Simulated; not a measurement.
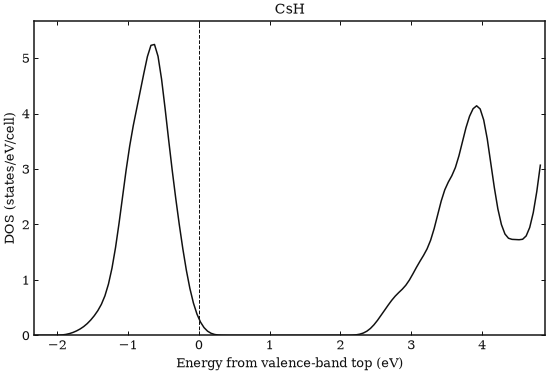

Density of states of CsH, space group P6_3/mmc, 4 atoms in the cell, NiAs type. Level of theory: DFT, r2SCAN+rVV10, plane waves, PAW, no spin polarisation, 12×12×4 k mesh. Energies are counted from the top of the valence band. The curve is built from the levels of the k mesh with Gaussians 0.3 eV wide, which also blur the band edges.

There is a gap; over the k points computed it is 2.44 eV (direct among those points). The upper group of valence states starts about 1.7 eV under the valence-band top, with a gap beneath it; it holds about 4 electrons a cell. Within the window shown, the tallest peak of the filled states lies 0.6 eV under the valence-band top, at about 5.2 states per eV and cell.

Run time: the r2SCAN+rVV10 single point behind this (4 atoms in its input) needed 27 s of wall time on 2 threads of AMD EPYC (Zen 3). The host was shared, and the program was a development build.
